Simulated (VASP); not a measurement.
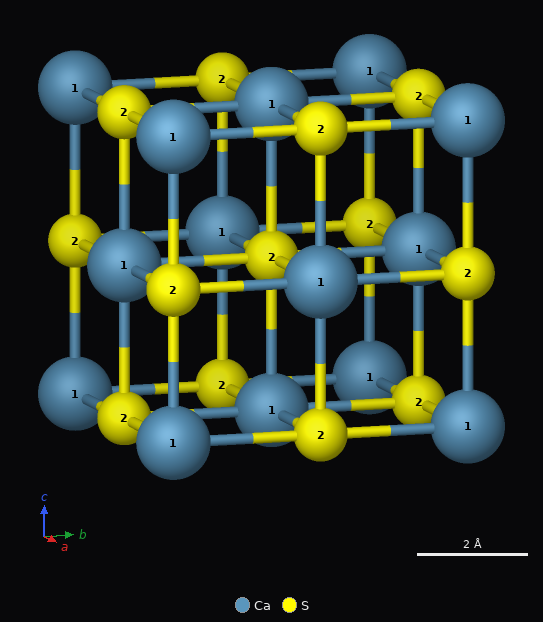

The structure (ball-and-stick view of the cell 4 times as large as that of the calculation, set on its symmetry axes, seen slightly off an axis; atoms are numbered from 1 in the order of the input). Near neighbours in the crystal (not all of them lie inside the picture): Ca has 6 S at 2.83 Å; S has 6 Ca at 2.83 Å.

**CaS: potential calculation**

- system: CaS (Fm-3m, 2 atoms in the cell)
- method: Kohn-Sham DFT of a periodic cell, PBE, VASP PAW PBE potentials, recommended, no spin polarisation (VASP 6.6.1)

The structure was built on a prototype by a generator; it need not be a known phase.

## INCAR
```
SYSTEM = CaS
PREC     = Accurate       ! precision mode
ENCUT    = 520            ! plane-wave cutoff, eV
EDIFF    = 1E-6           ! SCF threshold, eV
ISMEAR   = 0              ! smearing method
SIGMA    = 0.02           ! smearing width, eV
LREAL    = .FALSE.        ! projectors in reciprocal space
LASPH    = .TRUE.         ! aspherical terms in the spheres
NELM     = 80             ! most SCF steps
ALGO     = Normal         ! electronic algorithm
ISIF     = 2              ! what is computed and relaxed
LWAVE    = .FALSE.        ! write WAVECAR
LCHARG   = .TRUE.         ! write CHGCAR
GGA      = PE             ! functional
LVHAR    = .TRUE.
```

## KPOINTS
```
regular mesh
0
G
  8 8 8
  0 0 0
```

## POSCAR
```
CaS
1.0
    0.0000000000      2.8250000000      2.8250000000
    2.8250000000      0.0000000000      2.8250000000
    2.8250000000      2.8250000000      0.0000000000
Ca S
1 1
Direct
    0.0000000000      0.0000000000      0.0000000000
    0.5000000000      0.5000000000      0.5000000000
```

Hardware: 1 thread of Intel Xeon (Sapphire Rapids), 360 GiB of memory available, shared host.

Command:
```bash
cat potpaw_PBE.64/Ca_sv/POTCAR potpaw_PBE.64/S/POTCAR > POTCAR
mpirun -np 1 vasp_std > vasp.out
```

## OSZICAR
```
N       E                     dE             d eps       ncg     rms          rms(c)
DAV:   1     0.113995662149E+03    0.11400E+03   -0.78493E+03   696   0.125E+03
DAV:   2    -0.471633297877E+01   -0.11871E+03   -0.11335E+03   796   0.297E+02
DAV:   3    -0.102577318398E+02   -0.55414E+01   -0.54864E+01   864   0.612E+01
DAV:   4    -0.106036759843E+02   -0.34594E+00   -0.34555E+00  1252   0.132E+01
DAV:   5    -0.106057784485E+02   -0.21025E-02   -0.21022E-02   844   0.115E+00    0.508E+00
DAV:   6    -0.103559976140E+02    0.24978E+00   -0.60636E-01   872   0.399E+00    0.353E+00
DAV:   7    -0.103481937710E+02    0.78038E-02   -0.15280E-01  1084   0.250E+00    0.177E+00
DAV:   8    -0.103538343282E+02   -0.56406E-02   -0.21680E-02   864   0.140E+00    0.161E-01
DAV:   9    -0.103538043674E+02    0.29961E-04   -0.18799E-03   900   0.388E-01    0.100E-01
DAV:  10    -0.103540607274E+02   -0.25636E-03   -0.54274E-04  1052   0.195E-01    0.306E-02
DAV:  11    -0.103540932090E+02   -0.32482E-04   -0.14385E-04   896   0.119E-01    0.200E-02
DAV:  12    -0.103540920271E+02    0.11820E-05   -0.12000E-05   908   0.252E-02    0.510E-03
DAV:  13    -0.103540917678E+02    0.25926E-06   -0.52876E-07   656   0.713E-03
   1 F= -.10354092E+02 E0= -.10354092E+02  d E =-.183022E-21
```

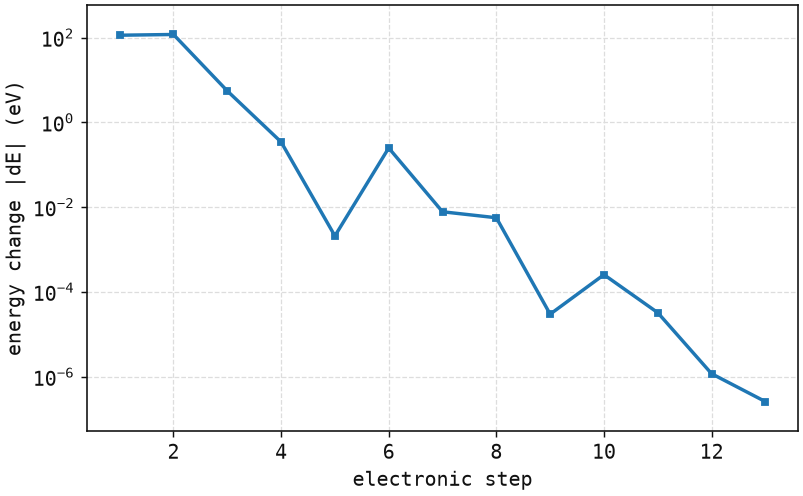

Convergence of the self-consistent field: energy change |dE| against the electronic step. It takes 13 electronic steps. The density is held fixed in the first few steps, and dE rises again when its update begins.

## Parts of OUTCAR
```
SYSTEM = CaS
   PREC = Accurate
   ENCUT = 520
   EDIFF = 1E-6
   ISMEAR = 0
   LREAL = .FALSE.
   LASPH = .TRUE.
   NELM = 80
   ISIF = 2
   GGA = PE

 ion  position               nearest neighbor table
   1  0.000  0.000  0.000-   2 2.83   2 2.83   2 2.83   2 2.83   2 2.83   2 2.83
   2  0.500  0.500  0.500-   1 2.83   1 2.83   1 2.83   1 2.83   1 2.83   1 2.83

  LATTYP: Found a face centered cubic cell.
 ALAT       =     5.6500000000

  Lattice vectors:

 A1 = (   0.0000000000,   2.8250000000,   2.8250000000)
 A2 = (   2.8250000000,   0.0000000000,   2.8250000000)
 A3 = (   2.8250000000,   2.8250000000,   0.0000000000)

Analysis of symmetry for initial positions (statically):
=====================================================================
 Subroutine PRICEL returns:
 Original cell was already a primitive cell.

 Routine SETGRP: Setting up the symmetry group for a
 face centered cubic supercell.

 Subroutine GETGRP returns: Found 48 space group operations
 (whereof 48 operations were pure point group operations)
 out of a pool of 48 trial point group operations.

The static configuration has the point symmetry O_h .

Analysis of symmetry for dynamics (positions and initial velocities):
=====================================================================
 Subroutine PRICEL returns:
 Original cell was already a primitive cell.

 Routine SETGRP: Setting up the symmetry group for a
 face centered cubic supercell.

 Subroutine GETGRP returns: Found 48 space group operations
 (whereof 48 operations were pure point group operations)
 out of a pool of 48 trial point group operations.

The dynamic configuration has the point symmetry O_h .

 Subroutine INISYM returns: Found 48 space group operations
 (whereof 48 operations are pure point group operations),
 and found     1 'primitive' translations

----------------------------------------------------------------------------------------

                                     Primitive cell

  volume of cell :      45.0905

  direct lattice vectors                    reciprocal lattice vectors
     0.000000000  2.825000000  2.825000000    -0.176991150  0.176991150  0.176991150
     2.825000000  0.000000000  2.825000000     0.176991150 -0.176991150  0.176991150
     2.825000000  2.825000000  0.000000000     0.176991150  0.176991150 -0.176991150

  length of vectors
     3.995153314  3.995153314  3.995153314     0.306557665  0.306557665  0.306557665

  position of ions in fractional coordinates (direct lattice)
     0.000000000  0.000000000  0.000000000
     0.500000000  0.500000000  0.500000000

  ion indices of the primitive-cell ions
   primitive index   ion index
                 1           1
                 2           2

----------------------------------------------------------------------------------------

 KPOINTS: regular mesh

Automatic generation of k-mesh.
 Grid dimensions read from file:
 generate k-points for:    8    8    8

 Generating k-lattice:

  Cartesian coordinates                     Fractional coordinates (reciprocal lattice)
    -0.022123894  0.022123894  0.022123894     0.125000000  0.000000000  0.000000000
     0.022123894 -0.022123894  0.022123894     0.000000000  0.125000000  0.000000000
     0.022123894  0.022123894 -0.022123894     0.000000000  0.000000000  0.125000000

  Length of vectors
     0.038319708  0.038319708  0.038319708

  Shift w.r.t. Gamma in fractional coordinates (k-lattice)
     0.000000000  0.000000000  0.000000000

 Subroutine IBZKPT returns following result:
 ===========================================

 Found     29 irreducible k-points:

 Following reciprocal coordinates:
            Coordinates               Weight
  0.000000  0.000000  0.000000      1.000000
  0.125000  0.000000  0.000000      8.000000
  0.250000  0.000000  0.000000      8.000000
  0.375000  0.000000  0.000000      8.000000
  0.500000  0.000000  0.000000      4.000000
  0.125000  0.125000  0.000000      6.000000
  0.250000  0.125000  0.000000     24.000000
  0.375000  0.125000  0.000000     24.000000
  0.500000  0.125000  0.000000     24.000000
 -0.375000  0.125000  0.000000     24.000000
 -0.250000  0.125000  0.000000     24.000000
 -0.125000  0.125000  0.000000     12.000000
  0.250000  0.250000  0.000000      6.000000
  0.375000  0.250000  0.000000     24.000000
  0.500000  0.250000  0.000000     24.000000
 -0.375000  0.250000  0.000000     24.000000
 -0.250000  0.250000  0.000000     12.000000
  0.375000  0.375000  0.000000      6.000000
  0.500000  0.375000  0.000000     24.000000
 -0.375000  0.375000  0.000000     12.000000
  0.500000  0.500000  0.000000      3.000000
  0.375000  0.250000  0.125000     24.000000
  0.500000  0.250000  0.125000     48.000000
 -0.375000  0.250000  0.125000     24.000000
 [... further k-points ...]
   k-points           NKPTS =     29   k-points in BZ     NKDIM =     29   number of bands    NBANDS=     12
   number of dos      NEDOS =    301   number of ions     NIONS =      2
   total plane-waves  NPLWV =  27000
   dimension x,y,z NGX =    30 NGY =   30 NGZ =   30
   dimension x,y,z NGXF=    60 NGYF=   60 NGZF=   60
   ions per type =               1   1
   NGX,Y,Z   is equivalent  to a cutoff of  12.48, 12.48, 12.48 a.u.
   NGXF,Y,Z  is equivalent  to a cutoff of  24.97, 24.97, 24.97 a.u.
 SYSTEM =  CaS
   PREC   = accura    normal or accurate (medium, high low for compatibility)
   ISTART =      0    job   : 0-new  1-cont  2-samecut
   ICHARG =      2    charge: 1-file 2-atom 10-const
   ISPIN  =      1    spin polarized calculation?
   LNONCOLLINEAR =      F non collinear calculations
   LSORBIT =      F    spin-orbit coupling
   LASPH  =      T    aspherical Exc in radial PAW
   ENCUT  =  520.0 eV  38.22 Ry    6.18 a.u.   7.43  7.43  7.43*2*pi/ulx,y,z
   NELM   =     80;   NELMIN=  2; NELMDL= -5     # of ELM steps
   EDIFF  = 0.1E-05   stopping-criterion for ELM
   LREAL  =      F    real-space projection
   EDIFFG = 0.1E-04   stopping-criterion for IOM
   NSW    =      0    number of steps for IOM
   IBRION =     -1    ionic relax: 0-MD 1-quasi-New 2-CG
   NFREE  =      0    steps in history (QN), initial steepest desc. (CG)
   ISIF   =      2    stress and relaxation
   ISYM   =      2    0-nonsym 1-usesym 2-fastsym
   POTIM  = 0.5000    time-step for ionic-motion
   TEBEG  =    0.0;   TEEND  =   0.0 temperature during run
   PSTRESS=    0.0 pullay stress
   NELECT =      16.0000    total number of electrons
   NUPDOWN=      -1.0000    fix difference up-down
   EMIN   =  10.00;   EMAX   =-10.00  energy-range for DOS
   EFERMI =   0.00;   METHOD = LEGACY
   ISMEAR =     0;   SIGMA  =   0.02  broadening in eV -4-tet -1-fermi 0-gaus
   EFERMI_NEDOS =   21; number of points for ismear=-14 and -15
   IALGO  =     38    algorithm
   IMIX   =      4    mixing-type and parameters
     AMIX     =   0.40;   BMIX     =  1.00
     AMIX_MAG =   1.60;   BMIX_MAG =  1.00
  volume/ion in A,a.u.               =      22.55       152.14
  Fermi-wavevector in a.u.,A,eV,Ry     =   1.159008  2.190207 18.276695  1.343299
  Thomas-Fermi vector in A             =   2.295605
   LORBIT       =      0    0 simple, 1 ext, 2 COOP (PROOUT), +10 PAW based schemes
   GGA     = PE    functional components
   LHFCALC =     F    Hartree Fock is set to
   AEXX    =    0.0000 exact exchange contribution
   IVDW    =     0    specifies the selected vdW correction
   LEPSILON=     F    determine dielectric tensor
   LRPA    =     F    only Hartree local field effects (RPA)
 non-spin polarized calculation
 Gauss-broadening in eV      SIGMA  =   0.02
  energy-cutoff  :      520.00
  volume of cell :       45.09
 maximum number of plane-waves:      1243
 NGX is ok and might be reduce to    30
   NGX = 15   NGY = 15   NGZ = 15

 number of electron      16.0000001 magnetization

 Free energy of the ion-electron system (eV)
  ---------------------------------------------------
  ext. energy  EPLUGINS =         0.00000000
  ---------------------------------------------------
  free energy    TOTEN  =       -10.35409177 eV

  energy without entropy =      -10.35409177  energy(sigma->0) =      -10.35409177

 E-fermi :   3.0265     XC(G=0):  -9.4183     alpha+bet :-11.1740

 val. band max:        2.8992993915   @ k =   0.0000   0.0000   0.0000
 cond. band min:       5.2009106401   @ k =   0.5000   0.5000   0.0000
 fundamental gap:      2.3016112486
 Fermi energy:         3.0264658313

 k-point     1 :       0.0000    0.0000    0.0000
  band No.  band energies     occupation
      1     -36.2163      2.00000
      2     -17.1994      2.00000
      3     -17.1994      2.00000
      4     -17.1994      2.00000
      5      -8.5062      2.00000
      6       2.8993      2.00000
      7       2.8993      2.00000
      8       2.8993      2.00000
      9       7.0592      0.00000
     10       7.0592      0.00000
     11       7.0592      0.00000
     12       7.1978      0.00000

 k-point     2 :       0.1250    0.0000    0.0000
  band No.  band energies     occupation
      1     -36.2144      2.00000
      2     -17.2276      2.00000
      3     -17.2015      2.00000
      4     -17.2015      2.00000
      5      -8.3918      2.00000
      6       2.2249      2.00000
      7       2.6627      2.00000
      8       2.6627      2.00000
      9       7.0738      0.00000
     10       7.2953      0.00000
     11       7.2953      0.00000
     12       7.9612      0.00000

 k-point     3 :       0.2500    0.0000    0.0000
  band No.  band energies     occupation
      1     -36.2098      2.00000
      2     -17.2943      2.00000
      3     -17.2066      2.00000
      4     -17.2066      2.00000
      5      -8.1013      2.00000
      6       1.0314      2.00000
      7       2.1999      2.00000
      8       2.1999      2.00000
      9       7.2061      0.00000
     10       7.8938      0.00000
     11       7.8938      0.00000
     12       9.1554      0.00000

 k-point     4 :       0.3750    0.0000    0.0000
  band No.  band energies     occupation
      1     -36.2052      2.00000
      2     -17.3591      2.00000
      3     -17.2117      2.00000
      4     -17.2117      2.00000
      5      -7.7845      2.00000
      6       0.0827      2.00000
      7       1.8290      2.00000
      8       1.8290      2.00000
      9       7.6522      0.00000
     10       8.6929      0.00000
     11       8.6929      0.00000
     12       9.6028      0.00000

 k-point     5 :       0.5000    0.0000    0.0000
  band No.  band energies     occupation
      1     -36.2033      2.00000
      2     -17.3855      2.00000
      3     -17.2137      2.00000
      4     -17.2137      2.00000
      5      -7.6432      2.00000
      6      -0.2770      2.00000
      7       1.6931      2.00000
      8       1.6931      2.00000
      9       8.1670      0.00000
     10       9.0437      0.00000
     11       9.1730      0.00000
     12       9.1730      0.00000

 [... the levels of 18 k-points are left out ...]

 k-point    24 :      -0.3750    0.2500    0.1250
  band No.  band energies     occupation
      1     -36.2013      2.00000
      2     -17.3508      2.00000
      3     -17.2541      2.00000
      4     -17.2282      2.00000
      5      -7.6857      2.00000
      6       0.2007      2.00000
      7       1.3571      2.00000
      8       1.6892      2.00000
      9       7.9164      0.00000
     10       8.2454      0.00000
     11       9.4239      0.00000
     12       9.7657      0.00000

 [... further k-points ...]

------------------------ aborting loop because EDIFF is reached ----------------------------------------

  FORCE on cell =-STRESS in cart. coord.  units (eV):
  Direction    XX          YY          ZZ          XY          YZ          ZX
  --------------------------------------------------------------------------------------
  -------------------------------------------------------------------------------------
  Total        0.6080846      0.6080846      0.6080846      0.0000000     -0.0000000      0.0000000
  in kB       21.6067404     21.6067404     21.6067404      0.0000000     -0.0000000      0.0000000
  external PRESSURE =      21.6067404 kB  Pullay stress =       0.0000000 kB

 VOLUME and BASIS-vectors are now :
 -----------------------------------------------------------------------------
  energy-cutoff  :      520.00
  volume of cell :       45.09
      direct lattice vectors                 reciprocal lattice vectors
     0.000000000  2.825000000  2.825000000    -0.176991150  0.176991150  0.176991150
     2.825000000  0.000000000  2.825000000     0.176991150 -0.176991150  0.176991150
     2.825000000  2.825000000  0.000000000     0.176991150  0.176991150 -0.176991150

 POSITION                                       TOTAL-FORCE (eV/Angst)
 -----------------------------------------------------------------------------------
      0.00000      0.00000      0.00000         0.000000     -0.000000      0.000000
      2.82500      2.82500      2.82500        -0.000000      0.000000     -0.000000
 -----------------------------------------------------------------------------------
    total drift:                               -0.000000      0.000000      0.000000

  FREE ENERGIE OF THE ION-ELECTRON SYSTEM (eV)
  ---------------------------------------------------
  free  energy   TOTEN  =       -10.3540917678 eV

  energy  without entropy=      -10.3540917678  energy(sigma->0) =      -10.35409177
```

## CONTCAR
```
CaS
   1.00000000000000
     0.0000000000000000    2.8250000000000002    2.8250000000000002
     2.8250000000000002    0.0000000000000000    2.8250000000000002
     2.8250000000000002    2.8250000000000002    0.0000000000000000
  Ca              S
     1     1
Direct
     0.0000000000000000    0.0000000000000000    0.0000000000000000
     0.5000000000000000    0.5000000000000000    0.5000000000000000

  0.00000000E+00  0.00000000E+00  0.00000000E+00
  0.00000000E+00  0.00000000E+00  0.00000000E+00
```

## Results in brief

| quantity | value |
| --- | --- |
| outcome | converged |
| space group (tolerance 0.01 Å) | Fm-3m (225) |
| electrons treated | 16 |
| free energy | −10.3541 eV |
| Fermi energy of the self-consistent step | 3.026 eV |
| gap on the k-point mesh | 2.30 eV |
| pressure | 2.16 GPa |
| largest force (length of the vector) | under 0.001 eV/Å |
| wall time | 16 s |
| peak memory | 0.17 GiB |
